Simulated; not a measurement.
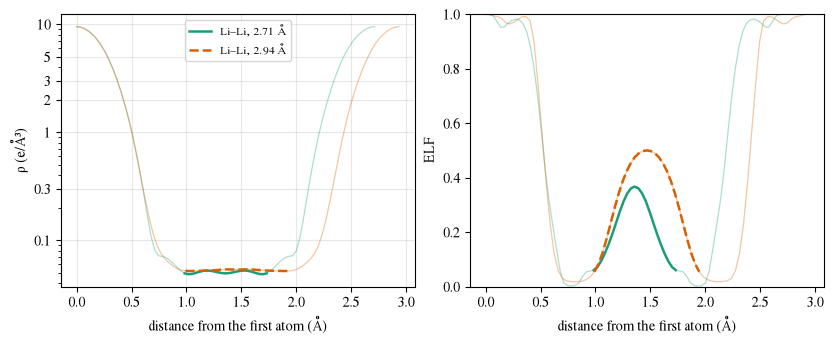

Figure 1: Li. Valence charge density (pseudo) and ELF along straight lines between neighbouring atoms. Thin, pale parts lie inside the atomic spheres.

Space group P6/mmm; a structure generated by program, which may or may not match a known phase; computed without spin polarisation.

Theory: DFT r2SCAN, scalar-relativistic, plane waves, PAW.

The density is the valence pseudo-density of a PAW calculation; it isn't the true density close to the nuclei.

Q: What can be read from the curves?

A: Li–Li (2.71 Å): ρ is about 0.05 e/Å³ halfway; the ELF is about 0.35 at the midpoint.
Li–Li (2.94 Å): ρ is about 0.05 e/Å³ halfway; the ELF reaches about 0.50 near the midpoint.

Cost: the r2SCAN single point behind this took 1.7 min (wall time) on one thread of Intel Xeon 6975P-C (Granite Rapids), with a peak memory of 0.5 GiB. The host was shared with other jobs. The program was a development build.
